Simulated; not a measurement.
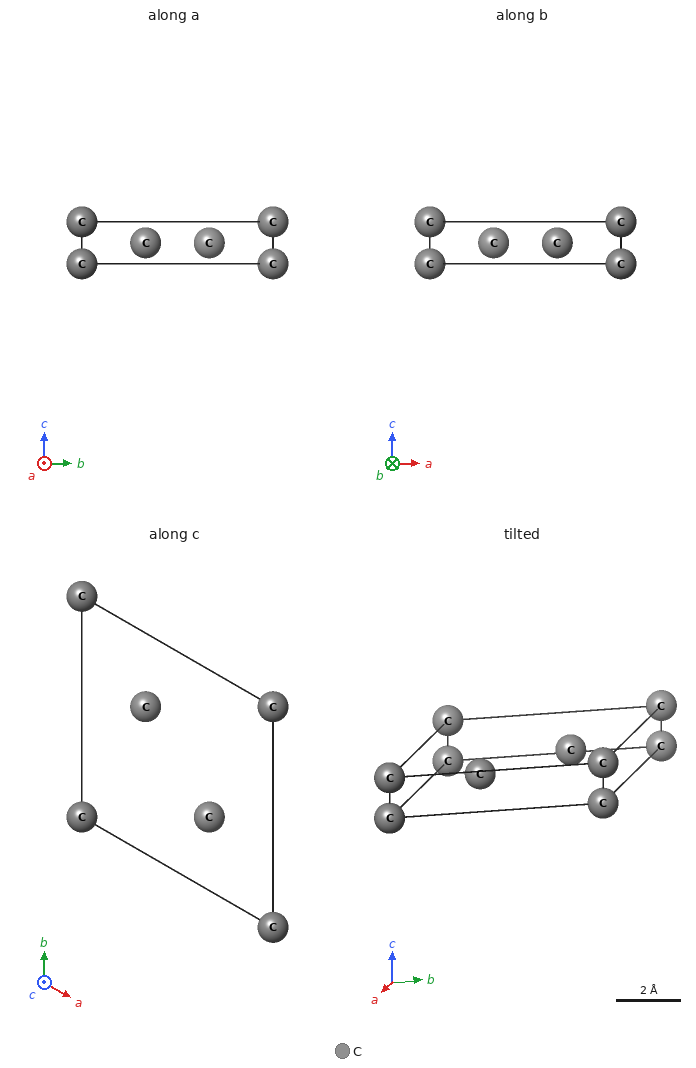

A spheres-only rendering, viewed along the a axis, along the b axis, along the c axis and slightly off an axis. The conventional unit cell is outlined; an atom on or near a face, edge or corner is repeated at each equivalent position.

Lattice parameters: a = 7.004 Å, b = 7.004 Å, c = 1.333 Å, α = 90.00°, β = 90.00°, γ = 120.00°. Put a along x and b in the xy plane.

Q: Write down what is shown as a POSCAR file.

A:
```
C
1.0
     7.004    0.000    0.000
    -3.502    6.066    0.000
     0.000    0.000    1.333
C
3
Direct
  0.0000 0.0000 0.0000
  0.3333 0.6667 0.5000
  0.6667 0.3333 0.5000
```

Starting structure: a structure type filled with this element by a generator (whether the element takes this form wasn't checked). Earlier steps of the study may have refined or changed the cell and positions. It went into a calculation with the program.

At this level of theory the cell isn't at rest (stretched, at -12 GPa), so its distances can differ from those at equilibrium, the more so the softer the solid.

The BLYP equation of state behind this (3 atoms in its input) took 2.2 s (wall time) on 2 threads (processor not recorded). The program was a development build.
